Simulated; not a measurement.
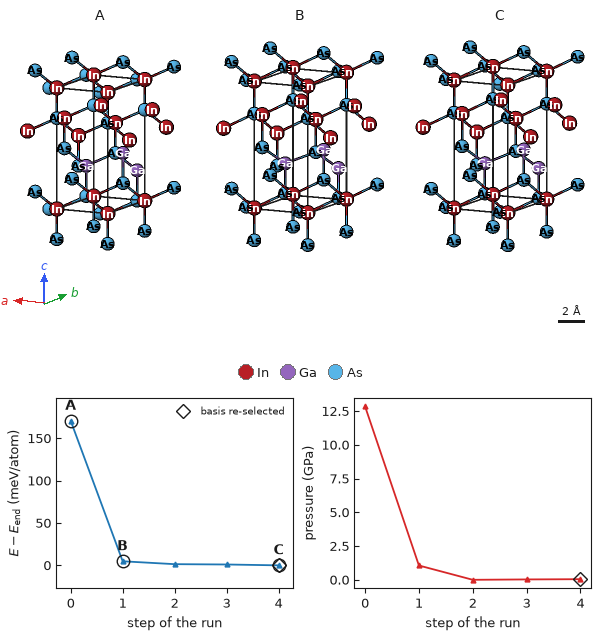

Frames of a relaxation of solid In$_{2}$GaAs$_{3}$ (a generated structure, set up in P3m1) (coarse preliminary run), marked on the history of the run. Style: ball-and-stick. Shown: the cell of the calculation, from a free direction.

Theory: DFT PBE, scalar-relativistic, plane waves, PAW. Settings: plane-wave cutoff 420 eV; k-point mesh 6 × 6 × 2; occupations gaussian; smearing width 0.1 eV; no spin polarisation; cell and atoms relaxed; force threshold 0.04 eV/Å; at most 70 steps.

### Describe the path.

After 3 accepted moves (4 points after the start) the energy has fallen by 171 meV per atom. The largest force component goes from 1.5 to 0.0078 eV/Å. The pressure goes from 12.85 to 0.05 GPa. At 1 point the geometry stayed and the basis and grid were re-selected for the new cell (energy shift of 1.0 meV per atom at most each time). The atom that moves furthest relative to the cell is an As atom (0.13 Å along +c). Largest moves by element: As 0.13 Å, In 0.07 Å. Ga stays in place. The volume changes by +17.5 %, with a = b 4.052 → 4.274 Å (+5.5 %), c 9.926 → 10.486 Å (+5.6 %). Some distances before and after: As–In 2.482 → 2.678 Å, As–In 2.482 → 2.646 Å, As–Ga 2.482 → 2.580 Å, As–Ga 2.482 → 2.489 Å. Among the angles between lasting bonds that change: As–Ga–As 109.5° → 106.9°, In–As–Ga 109.5° → 106.9°, Ga–As–Ga 109.5° → 111.9°. The space group stays P3m1 (No. 156). Energy changes below include the shifts from bases selected anew. From step 0 to 1: an As atom moves most (0.17 Å), volume +15.1 %, energy −166 meV per atom. From step 1 to 4: an As atom moves most (0.05 Å), volume +2.1 %, energy −4.8 meV per atom.

| step | E − E(0), meV/atom | largest force component, eV/Å | pressure, GPa | volume, Å³/atom | note |
| --- | --- | --- | --- | --- | --- |
| 0 | 0.00 | 1.4918 | 12.85 | 23.529 |  |
| 1 | -165.81 | 0.3498 | 1.06 | 27.092 |  |
| 2 | -169.22 | 0.0886 | 0.00 | 27.687 |  |
| 3 | -169.60 | 0.0080 | 0.03 | 27.649 |  |
| 4 | -170.62 | 0.0078 | 0.05 | 27.649 | same geometry, new basis |

The PBE cell relaxation behind this (6 atoms in its input) took 96 s on one thread of AMD EPYC (Zen 3), with a peak memory of 0.47 GiB. Launch command: `dft run input.yaml --threads 1 --pin off --max-ram 2560MiB --backend cpu --events-out ev --progress --plain --runs-dir out`. The host was shared with other jobs. The program was a development build.
